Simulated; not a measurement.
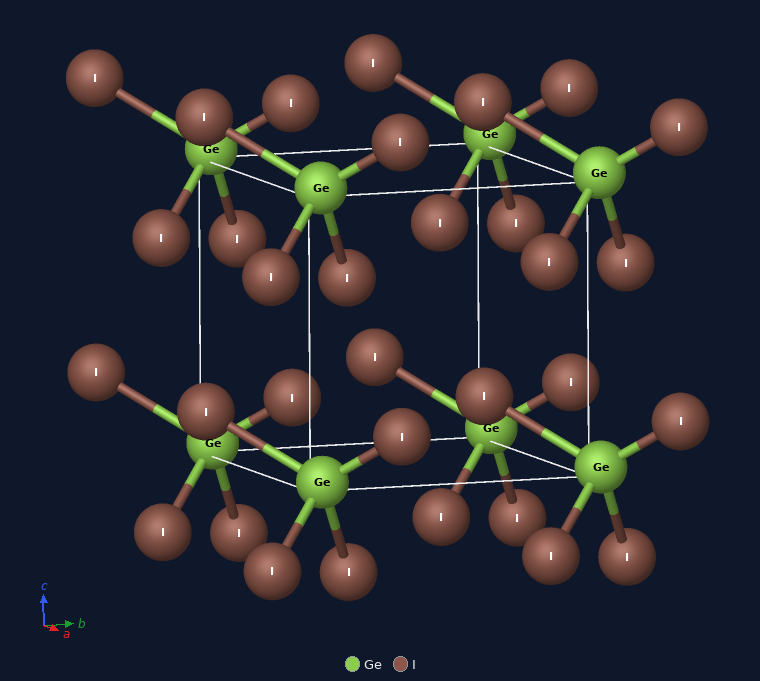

This ball-and-stick model is shown slightly off an axis. The frame is the simulation cell; atoms at its boundary are shown with their periodic copies. Finite groups of bonded atoms are drawn whole.

```yaml
crystal:
  lattice:
    - [5.91068, 0.08471, -0.04110]
    - [0.08471, 5.97235, 0.00394]
    - [-0.04110, 0.00394, 5.97009]
  atoms:
    - { symbol: Ge, position: [0.02929, 0.03213, 0.03407] }
    - { symbol: I, position: [0.24779, 0.23276, 0.20716] }
    - { symbol: I, position: [0.74200, 0.72820, 0.25150] }
    - { symbol: I, position: [0.22215, 0.77543, 0.76988] }
    - { symbol: I, position: [0.73767, 0.23904, 0.67901] }
```

Level of theory: DFT, PAW plane waves, PBE. Settings were wavefunction cutoff 420 eV, k-points on a 3×3×3 grid, Fermi-Dirac smearing of 0.1 eV, no spin polarisation.

Question: How charged are the atoms, by the Bader scheme?

Answer: Ge +0.83 e; I -0.32 to -0.02 e.

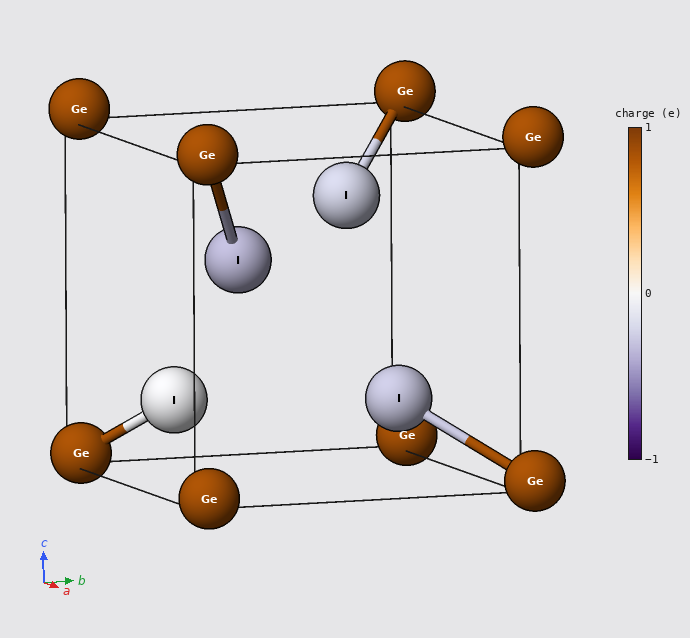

The atoms coloured by those charges.

Shown is a generated cell, made by putting these elements into a known structure type (the compound may or may not exist in this form), with the atoms shaken, as it stood before any relaxation. The program was used for an electronic-structure calculation on it.

At this level of theory the cell isn't at rest (compressed, at 6 GPa and force components up to 8.6 eV/Å), so its distances can differ from those at equilibrium, the more so the softer the solid.

Time and hardware: the run behind this (5 atoms in its input) took 76 s (wall time) on one thread (processor not recorded). The program was a development build.
